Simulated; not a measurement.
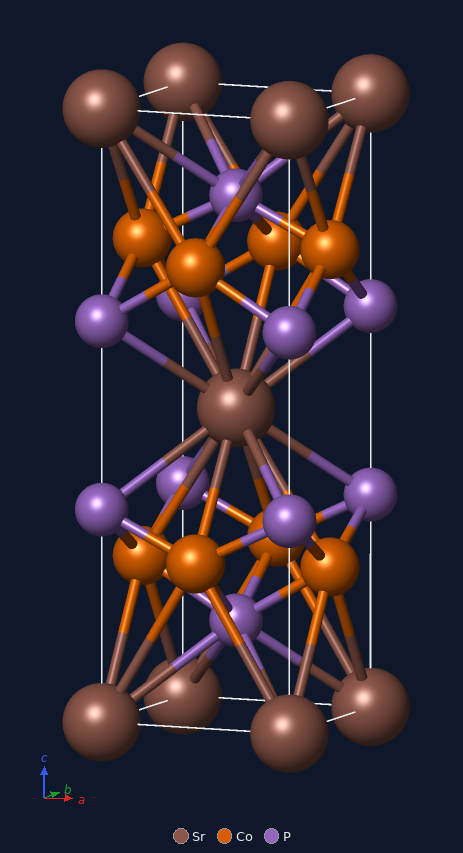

Crystal structure, ball-and-stick style, seen slightly off an axis. The conventional unit cell is outlined; an atom on or near a face, edge or corner is repeated at each equivalent position. Cell: a = 3.79 Å, b = 3.79 Å, c = 11.48 Å, α = 90.00°, β = 90.00°, γ = 90.00°.

Starting structure: a structure type known for this compound. The cell was then strained or its atoms displaced on purpose. A calculation with the program used it as input.

**Notes on the structure:**

It has the composition SrCo2P2. It is body-centred orthorhombic, space group Imm2 (No. 44). Atoms per cell: 10 (2 Sr, 4 Co, 4 P).

All computed values are from DFT r2SCAN, scalar-relativistic, plane waves, PAW. Settings: E_cut = 500 eV, k-points about 0.23 Å⁻¹ apart, Gaussian smearing of 0.05 eV, collinear spins.

**Which atoms carry magnetic moments in this run, and how do they order?**

The state reached is ferromagnetic. Sizes: Co 0.6 μB; net moment 1.1 μB in the run's cell of 5 atoms.

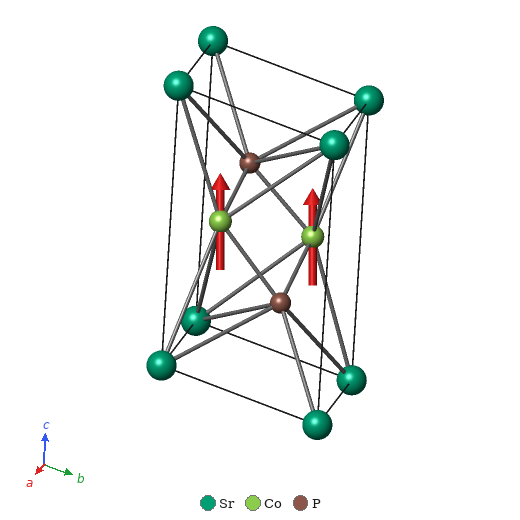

Site moments above 0.25 μB as arrows, small induced ones on non-metal atoms left out (red along the largest or up, blue against, purple across). The run's cell of 5 atoms is drawn in a reduced setting, so axes and origin can differ from the first picture.

**Metal or not?**

A metal: bands cross the Fermi level.

**Can this geometry be taken as optimised?**

No. The largest force is 1.88 eV/Å, on Co. The pressure is 0.9 GPa. The stress isn't hydrostatic: its largest component is 4.2 GPa in size.

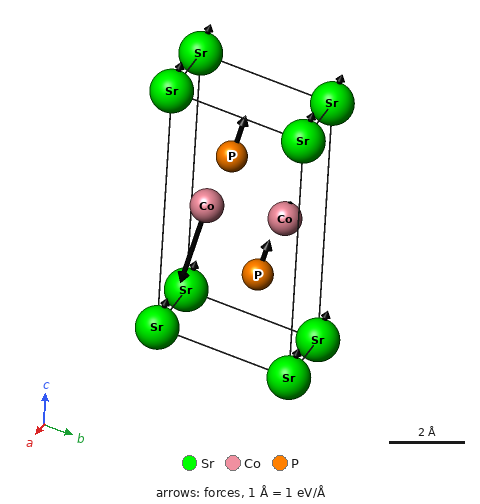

The forces as arrows. The run's cell of 5 atoms is drawn in a reduced setting, so axes and origin can differ from the first picture.

Cost: the r2SCAN single point behind this (5 atoms in its input) took 2.2 min of wall time on 4 threads of Arm Neoverse V1, with a peak memory of 1.2 GiB. The command was `dft run input.yaml --threads 4 --pin off --max-ram 7168MiB --backend cpu --events-out ev --progress --plain --runs-dir out`. The host was shared, so the time is rough. The program was a development build.
